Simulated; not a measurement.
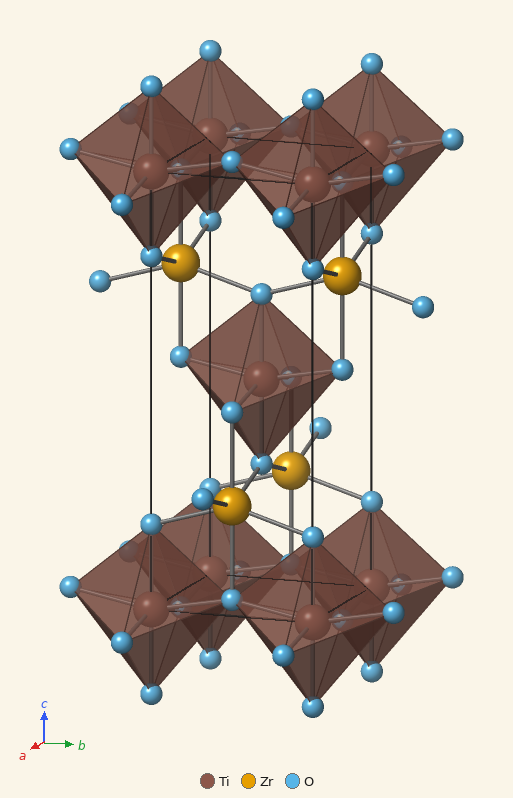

This polyhedral model is shown slightly off an axis. The lines enclose the conventional unit cell; boundary atoms appear with their images. Some atoms of the next cells are drawn as well.

ZrTiO₄, space group I-4m2 (No. 119), a = 3.895 Å, b = 3.895 Å, c = 10.171 Å, α = 90.00°, β = 90.00°, γ = 90.00°. The cell started as a structure type filled with these elements by a generator (whether the compound takes this form wasn't checked). Earlier steps of the study, as a rule a relaxation of our own, may have changed the cell and positions, so they can lie some per cent off the listed ones. An electronic-structure calculation with the program was run on it.

This one geometry was computed with an electronic-structure code (DFT, plane waves, PAW) at five levels of theory: PBE0, HSE06, r2SCAN, PBE and PBE with spin-orbit coupling. It was relaxed beforehand with r2SCAN.

Question: Which level gives the highest pressure at this volume, and what does that say about its equilibrium volume?

Answer: Highest: PBE (3.6 GPa) and PBE with spin-orbit coupling (3.6 GPa), which points to the largest equilibrium volume. Lowest, with the smallest volume: PBE0 (-2.3 GPa) and HSE06 (-2.2 GPa). Levels within 0.5 GPa of each other can't be told apart.

Question: How does the band gap change with the level of theory?

Answer: PBE: a gap of 2.26 eV, indirect; PBE with spin-orbit coupling: a gap of 2.26 eV, indirect; r2SCAN: a gap of 2.62 eV, indirect; HSE06: a gap of 3.73 eV, indirect; PBE0: a gap of 4.48 eV, indirect.

Question: Collect the results in a table.

Answer:
| level | cutoff (eV) | k-mesh of the run's cell | gap (eV) | pressure (GPa) |
| --- | --- | --- | --- | --- |
| PBE0 | 420 | 6×6×6 | 4.48 | -2.3 |
| HSE06 | 420 | 6×6×6 | 3.73 | -2.2 |
| r2SCAN | 500 | 10×10×10 | 2.62 | 0.0 |
| PBE | 420 | 10×10×10 | 2.26 | 3.6 |
| PBE with spin-orbit coupling | 420 | 10×10×10 | 2.26 | 3.6 |

Gaps are taken on the k-mesh or band path of each run.

Run times: 5 timed runs behind this (inputs of 6 atoms) took 8.2 s to 2.6 min of wall time each (median 50 s), on 4 threads of Arm Neoverse V2. Of these: PBE band structure, 8.2 s; r2SCAN single point, 15 s; HSE06 single point, 2.6 min; PBE0 single point, 2.6 min. Launch command: `dft run input.yaml --threads 4 --pin off --max-ram 6451MiB --backend cpu --events-out ev --progress --plain --runs-dir out`. The times give a sense of scale, and aren't a controlled comparison. The hosts were shared, and the program was a development build.
